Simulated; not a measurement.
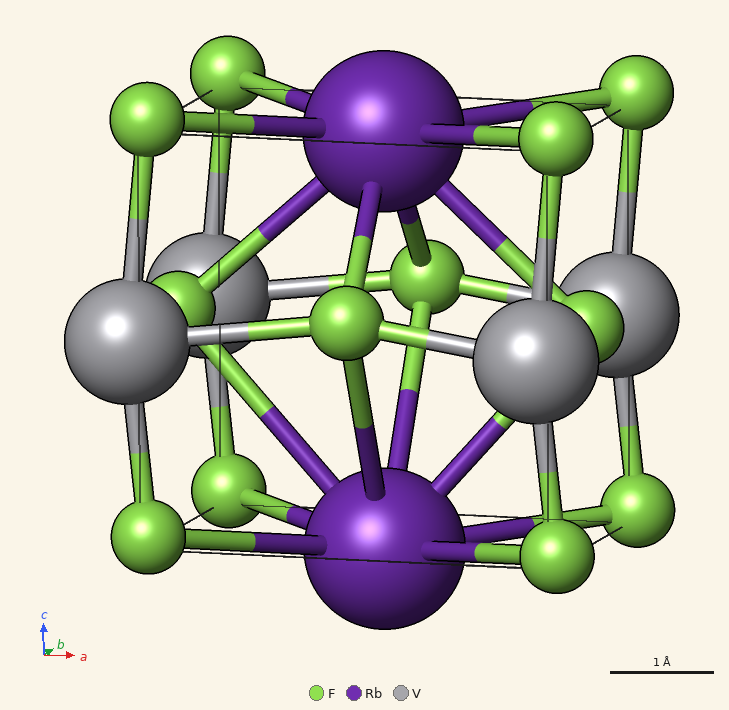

This ball-and-stick model is shown slightly off an axis. Lines trace the edges of the unit cell.

Unit-cell dimensions: a = 4.052 Å, b = 4.177 Å, c = 4.096 Å, α = 90.86°, β = 91.51°, γ = 89.96°.

Treated as bonds: F–Rb up to 3.44 Å, F–V up to 2.43 Å (cut-off distances).

Question: Count the atoms and give the formula.

Answer: RbVF3. The cell holds 1 Rb, 1 V, 3 F, counting shared atoms by their share.

Question: What kind of network do the bonds form?

Answer: The bonds build a three-dimensional framework.

Shown is a known structure type with the cell strained and the atoms shaken on purpose, as it stood before any relaxation. The program was used for an electronic-structure calculation on it.

At this level of theory the cell isn't at rest (compressed, at 5 GPa and force components up to 2.2 eV/Å), so its distances can differ from those at equilibrium, the more so the softer the solid.

Timing: the run behind this (5 atoms in its input) needed 43 s (wall time) on one thread (processor not recorded). The program was a development build.
